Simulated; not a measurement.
**What a change does: single-point calculation on Al₃N**

System: Al₃N (Pm-3m, 4 atoms in the cell).
Method of run 1: DFT PBE, scalar-relativistic, plane waves, PAW, no spin polarisation.

The structure was made by swapping elements on the sites of another compound; it need not be a known phase. Text and figures count atoms from 1; the logs count them from 0 in places.

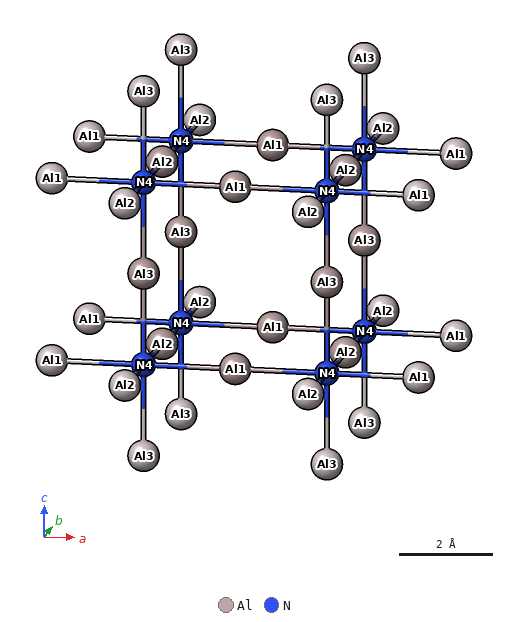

The structure (ball-and-stick view of the cell of the calculation, seen slightly off an axis; neighbours outside the cell are drawn fainter; atoms are numbered from 1 in the order of the input).

The input, run 1:
```yaml
crystal:
  lattice:
    - [4.0388477949, 0.0, 0.0]
    - [0.0, 4.0388477949, 0.0]
    - [0.0, 0.0, 4.0388477949]
  atoms:
    - { symbol: Al, position: [0.5, 0.0, 0.0] }
    - { symbol: Al, position: [0.0, 0.5, 0.0] }
    - { symbol: Al, position: [0.0, 0.0, 0.5] }
    - { symbol: "N", position: [0.0, 0.0, 0.0] }
basis:
  ecutwfc: 420
kpoints:
  mp_grid: { grid: [4, 4, 4] }
hamiltonian:
  xc: pbe
scf:
  occupations: { method: gaussian, width: 0.1 }
  lower_state_search: "off"
output:
  forces: true
  stress: true
  eigenvalues: true
```

Command:
```bash
dft run input.yaml --threads 1 --pin off --max-ram 2560MiB --backend cpu --events-out ev --progress --plain --runs-dir out
```

Hardware: 1 thread of Intel Xeon (Granite Rapids), 192 GiB of memory available, shared host.

Output, shortened to warnings, some set-up lines, iterations and results (run 1):
```
Basis set: ecut = 420 eV, 1309 PW (Γ), exchange–correlation on 54×54×54 points (8 copies of the dense FFT grid, shifted against one another)
Symmetry: 48 space group operations
k-points: 10 of 64
Initial density: superposition of atomic densities (neutral atoms: chi_scale 0, normalization atom), corrected by the library's trained network
[...]
SCF iter   1: F=—  HF=-1994.909154 eV  |F-HF|=—  |Δ(HF+E_count)|=         —  Δρ=6.63e-3  dr2=3.58e-2  ethr=1.77e-3  ⟨swp⟩=6.5  Hψ=788  notcnv=0
SCF iter   2: F=—  HF=-1994.901856 eV  |F-HF|=—  |Δ(HF+E_count)|=   7.30e-3  Δρ=2.84e-3  dr2=6.15e-3  ethr=2.56e-4  ⟨swp⟩=1.1  Hψ=191  notcnv=0
SCF iter   3: F=—  HF=-1994.900888 eV  |F-HF|=—  |Δ(HF+E_count)|=   9.68e-4  Δρ=3.01e-4  dr2=4.59e-5  ethr=4.39e-5  ⟨swp⟩=2.2  Hψ=174  notcnv=0
SCF iter   4: F=—  HF=-1994.901610 eV  |F-HF|=—  |Δ(HF+E_count)|=   7.22e-4  Δρ=2.86e-5  dr2=4.05e-7  ethr=3.28e-7  ⟨swp⟩=2.5  Hψ=183  notcnv=0
SCF iter   5: F=-1994.901610 eV  HF=-1994.901610 eV  |F-HF|=1.11e-8  |Δ(HF+E_count)|=   2.19e-7  Δρ=5.04e-6  dr2=9.58e-9  ethr=2.90e-9  ⟨swp⟩=2.5  Hψ=159  notcnv=0
SCF iter   6: F=-1994.901610 eV  HF=-1994.901610 eV  |F-HF|=2.15e-10  |Δ(HF+E_count)|=   1.30e-8  Δρ=8.51e-7  dr2=3.13e-10  ethr=6.84e-11  ⟨swp⟩=2.6  Hψ=416  notcnv=0
SCF 1 converged in 6 iterations: F = -1994.901610 eV  dr2 = 3.13e-10
SCF converged after 6 iterations
Free energy (F): -1994.901610 eV
Harris-Foulkes:  -1994.901610 eV  (|F-HF|=2.15e-10)
Internal energy: -1994.895304 eV  (E = F + TS)
E sigma→0 (E₀):  -1994.898457 eV
Entropy (-TS):   -0.006307 eV (-1.577 meV/atom)
Fermi energy:    6.449486 eV
--- Per-component energies (eV) ---
  E_band       = -0.082343
  E_kinetic    = 200.853226
  E_local      = -374.338867  (includes V_loc(G=0)·N_el)
  E_nonlocal   = 74.984178
  E_hartree    = 145.016433
  E_xc         = -178.303319
  E_vxc        = -162.119562  (∫ρ·V_xc dr)
  E_paw        = -1528.630604  (= ΣΔE_a)
  E_vpaw       = -29.494543  (= ΣTr[D̂ρ^β])
  E_aug_tail   = 0.000088  (compensation charges beyond the density's cutoff)
  E_ewald      = -334.476437
  E_smearing   = -0.006307  (= −TS)
  E_closure    = -0.000000  (closes the sum)
  Σ components = -1994.901610   (vs F -1994.901610, Δ=0.00e0)
--- Forces (eV/Å), atoms counted from 1 ---
  atom   1  Al    -0.00000000    -0.00000000     0.00000000
  atom   2  Al     0.00000000     0.00000000    -0.00000000
  atom   3  Al     0.00000000     0.00000000     0.00000000
  atom   4  N     -0.00000000     0.00000000    -0.00000000
  max |Σ_I F_I| component: 3.20e-31 eV/Å
--- Stress (GPa, compression-positive) ---
       -2.223213      -0.000000       0.000000
        0.000000      -2.223213       0.000000
        0.000000       0.000000      -2.223213
  P = ⅓ Tr σ = -2.2232 GPa (-22.232 kbar)
```

The input of run 2 differs as follows (lines with − go, lines with + come):
```diff
-    - { symbol: "N", position: [0.0, 0.0, 0.0] }
+    - { symbol: "N", position: [0.0, 0.0, 0.0], spin: 1.0 }
+  populations: true
+magnetization:
+  spin_polarized: true
```

What does this change do to the results?

The energy is the same within 0.01 meV per atom. With spin allowed, the absolute moment of the cell comes to 0.00 μB. The SCF takes 15 iterations against 6. The two runs start from different initial densities, which also moves the count.

Output, shortened to warnings, some set-up lines, iterations and results (run 2):
```
WARN: the starting moments were not kept: the SCF closed with an absolute magnetisation of 1.6e-6 μB, where they sum to 1 μB in size (1 site). That is at most 0.1 of that sum. Measured as dr2_m measures the in/out step, that magnetisation stands 1.3e-13 eV from none, at or under the dr2_threshold of 1.0e-7 eV: it is no larger than a step whose dr2_m would equal this threshold. The system may hold …
Basis set: ecut = 420 eV, 1309 PW (Γ), exchange–correlation on 54×54×54 points (8 copies of the dense FFT grid, shifted against one another)
Symmetry: 48 space group operations
k-points: 10 of 64
Initial density: superposition of atomic densities (chi_scale 0.1, normalization cell, long waves kept (reshape's long-wave potential 0.02 eV rms))
[...]
SCF iter   1: F=—  HF=-1995.700438 eV  |F-HF|=—  |Δ(HF+E_count)|=         —  Δρ=5.77e-2 (↑1.80e-2 ↓5.77e-2)  dr2=4.30e0  dr2_m=3.51e-1  M=0.135 μB ∫|m|=0.216 μB  β_m=0.30  …
SCF iter   2: F=—  HF=-1995.021189 eV  |F-HF|=—  |Δ(HF+E_count)|=   6.79e-1  Δρ=3.11e-2 (↑1.42e-2 ↓3.11e-2)  dr2=9.14e-1  dr2_m=2.05e-1  M=0.044 μB ∫|m|=0.179 μB  β_m=0.30  …
SCF iter   3: F=—  HF=-1994.873418 eV  |F-HF|=—  |Δ(HF+E_count)|=   1.48e-1  Δρ=1.68e-2 (↑1.68e-2 ↓1.41e-2)  dr2=1.24e-1  dr2_m=1.09e-1  M=0.084 μB ∫|m|=0.147 μB  β_m=0.30  …
SCF iter   4: F=—  HF=-1994.860220 eV  |F-HF|=—  |Δ(HF+E_count)|=   1.32e-2  Δρ=1.03e-2 (↑1.02e-2 ↓1.03e-2)  dr2=2.16e-3  dr2_m=6.32e-2  M=0.063 μB ∫|m|=0.117 μB  β_m=0.30  …
SCF iter   5: F=—  HF=-1994.876734 eV  |F-HF|=—  |Δ(HF+E_count)|=   1.65e-2  Δρ=7.96e-3 (↑7.96e-3 ↓7.82e-3)  dr2=3.42e-4  dr2_m=3.75e-2  M=0.050 μB ∫|m|=0.096 μB  β_m=0.30  …
[... 6 lines ...]
SCF iter  12: F=—  HF=-1994.901610 eV  |F-HF|=—  |Δ(HF+E_count)|=   1.41e-6  Δρ=3.67e-5 (↑3.67e-5 ↓2.21e-5)  dr2=2.20e-6  dr2_m=1.28e-7  M=0.000 μB ∫|m|=0.000 μB  β_m=0.73  …
SCF iter  13: F=-1994.901610 eV  HF=-1994.901610 eV  |F-HF|=5.81e-8  |Δ(HF+E_count)|=   1.54e-7  Δρ=7.38e-6 (↑7.38e-6 ↓4.31e-6)  dr2=8.28e-8  dr2_m=5.95e-9  M=0.000 μB …
SCF iter  14: F=-1994.901610 eV  HF=-1994.901610 eV  |F-HF|=3.22e-10  |Δ(HF+E_count)|=   5.59e-9  Δρ=7.41e-7 (↑7.41e-7 ↓4.35e-7)  dr2=7.35e-10  dr2_m=9.21e-11  M=0.000 μB …
SCF iter  15: F=-1994.901610 eV  HF=-1994.901610 eV  |F-HF|=1.82e-12  |Δ(HF+E_count)|=  3.20e-10  Δρ=3.86e-8 (↑3.86e-8 ↓3.27e-8)  dr2=6.04e-13  dr2_m=5.59e-13  M=-0.000 μB …
SCF 1 converged in 15 iterations: F = -1994.901610 eV  dr2 = 6.04e-13
SCF converged after 15 iterations
Magnetization: -0.0000 μB (7.0000 up, 7.0000 down)
Absolute magnetization: 0.0000 μB (∫|ρ↑−ρ↓|, with the PAW one-centre terms)
Spin contamination: 0.0000 ħ² per cell (⟨S²⟩ above its minimum at these occupations)
Per-site moments (μB) at R_I (Å): [(-5.46910909704415e-8, 0.833012357698125), (-5.469109099162093e-8, 0.833012357698125), (-5.469109094690843e-8, 0.833012357698125), (1.5184047052302625e-7, 0.833012357698125)]
Free energy (F): -1994.901610 eV
Harris-Foulkes:  -1994.901610 eV  (|F-HF|=1.82e-12)
Internal energy: -1994.895304 eV  (E = F + TS)
E sigma→0 (E₀):  -1994.898457 eV
Entropy (-TS):   -0.006306 eV (-1.577 meV/atom)
Fermi energy:    6.449484 eV
--- Per-component energies (eV) ---
  E_band       = -0.082385
  E_kinetic    = 200.853337
  E_local      = -374.339200  (includes V_loc(G=0)·N_el)
  E_nonlocal   = 74.984223
  E_hartree    = 145.016645
  E_xc         = -178.303335
  E_vxc        = -162.119582  (∫ρ·V_xc dr)
  E_paw        = -1528.630625  (= ΣΔE_a)
  E_vpaw       = -29.494556  (= ΣTr[D̂ρ^β])
  E_aug_tail   = 0.000088  (compensation charges beyond the density's cutoff)
  E_ewald      = -334.476437
  E_smearing   = -0.006306  (= −TS)
  E_closure    = 0.000000  (closes the sum)
  Σ components = -1994.901610   (vs F -1994.901610, Δ=0.00e0)
--- Forces (eV/Å), atoms counted from 1 ---
  atom   1  Al    -0.00000000    -0.00000000    -0.00000000
  atom   2  Al     0.00000000    -0.00000000     0.00000000
  atom   3  Al     0.00000000    -0.00000000    -0.00000000
  atom   4  N     -0.00000000    -0.00000000     0.00000000
  max |Σ_I F_I| component: 4.85e-31 eV/Å
--- Stress (GPa, compression-positive) ---
       -2.223250      -0.000000       0.000000
        0.000000      -2.223250       0.000000
        0.000000       0.000000      -2.223250
  P = ⅓ Tr σ = -2.2233 GPa (-22.233 kbar)
--- Löwdin populations: 4 sites ---
  site symbol       q [e]    m [muB]
     0     Al      2.5864    -0.0000
     1     Al      2.5864    -0.0000
     2     Al      2.5864    -0.0000
     3      N      6.0519     0.0000
  spilling = 0.013498 (of n_electrons = 14.000000)
```

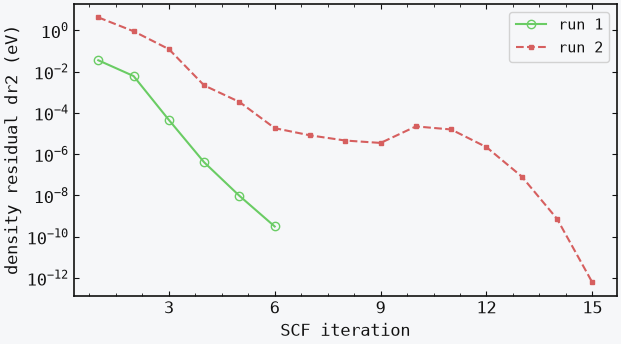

Convergence of the two runs: density residual dr2 against the SCF iteration. Run 1 takes 6 iterations in all, and run 2 takes 15.

The two runs side by side:

| quantity | run 1 | run 2 |
| --- | --- | --- |
| outcome | converged | converged |
| free energy per atom (eV) | −498.7254 | −498.7254 |
| energy per atom, smearing taken to zero (eV) | −498.7246 | −498.7246 |
| gap on the mesh (eV) | 0.00 | 0.00 |
| pressure (GPa) | −2.22 | −2.22 |
| largest force (eV/Å) | 0.000 | 0.000 |
| SCF iterations | 6 | 15 |
| irreducible k-points | 10 | 10 |
| plane waves at Γ | 1309 | 1309 |
| net moment of the cell (μB) | – | 0.00 |
| absolute moment of the cell (μB) | – | 0.00 |

For run 2: Warnings: starting moments were lost or changed.

Time and hardware: of two timed runs behind this (PBE single point; inputs of 4 atoms), the shorter took 0.43 s of wall time and the longer 1.2 s, on one thread of Intel Xeon 6975P-C (Granite Rapids). The machines were shared, and the program was a development build.
